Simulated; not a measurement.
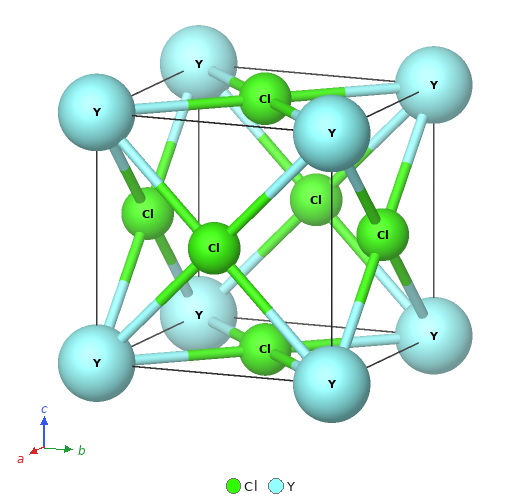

An orthographic ball-and-stick view of the structure, slightly off an axis. The frame is the conventional unit cell; atoms at its boundary are shown with their periodic copies. Cell: a = 4.72 Å, b = 4.72 Å, c = 4.72 Å, α = 90.00°, β = 90.00°, γ = 90.00°.

Where the cell comes from: a generated cell, made by putting these elements into a known structure type (the compound may or may not exist in this form). No relaxation was applied. The program was used for an electronic-structure calculation on it.

Describe the arrangement of the atoms.

Answer. It has the composition YCl$_{3}$. The lattice is primitive cubic and the space group Pm-3m (No. 221). It adopts the structure known as Cu₃Au (L1₂) type. Atoms per cell: 4 (1 Y, 3 Cl). The coordination shell of Cl holds four Y in a square planar arrangement at about 3.3 Å. Each Y atom is coordinated by twelve Cl in a cuboctahedral arrangement at about 3.3 Å. The bonds build a three-dimensional framework.

Run with DFT, PAW plane waves, PBE and these settings: an energy cutoff of 420 eV, a 6×6×6 mesh of k-points, cold smearing of 0.15 eV, no spin polarisation.

Classify it as metallic or gapped, with the value.

Answer. A semiconductor at this level, with a gap of 0.99 eV on the k-mesh.

Give the Bader charge of each element.

Answer. Y +2.22 e; Cl -0.74 e.

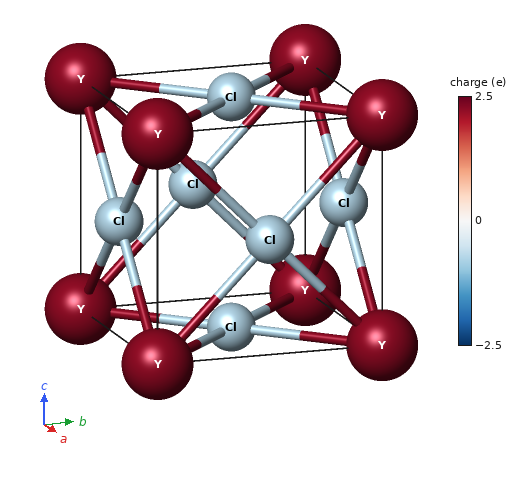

The atoms coloured by those charges. The run's cell of 4 atoms is drawn.

Is this an equilibrium geometry for the method given?

Answer. No. All forces vanish to within 0.01 eV/Å. The pressure is -8.3 GPa, so the cell would contract.

Cost: the run behind this (4 atoms in its input) took 16 s of wall time on one thread (processor not recorded). The program was a development build.
